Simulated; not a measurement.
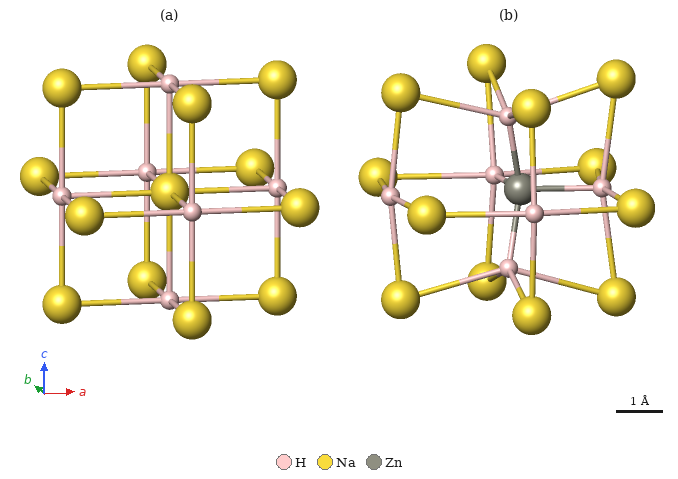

Left: perfect NaH. Right: the same region with one point defect, after relaxing the atoms in a supercell of 64 sites. The picture is a ball-and-stick view of the atoms within 3.8 Å of one point, seen slightly off an axis.

All numbers below come from DFT, PBEsol, PAW, plane waves. (plane-wave cutoff 420 eV; k-point mesh 1 × 1 × 1; mesh shifted by (0.25, 0.25, 0.25); collinear spin) Fermi-Dirac smearing of 0.01 eV. The axes drawn are those of the host's conventional cell.

Q: What kind of defect was made?

A: A sodium atom is replaced by zinc.

The charge state of the cell is 0.

Q: How does the lattice respond?

A: In the host the Na atom has 6 H at 2.40 Å; the Zn atom ends with 4 H at 1.74 to 1.79 Å. Of the host's atoms, a hydrogen atom moves furthest from its site, by 0.72 Å. The Zn atom itself moves 0.44 Å from where it was put. The cell's net moment is 1.00 μB.

Time and hardware: the PBEsol relaxation behind this (64 atoms in its input) took 2.7 min on 7 threads of Arm Neoverse V2. The command was `dft run in.yaml --threads 7 --pin off --max-ram 13300MiB --runs-dir r --events-out ev --progress --plain`. The machine was shared with other jobs. The program was a development build.
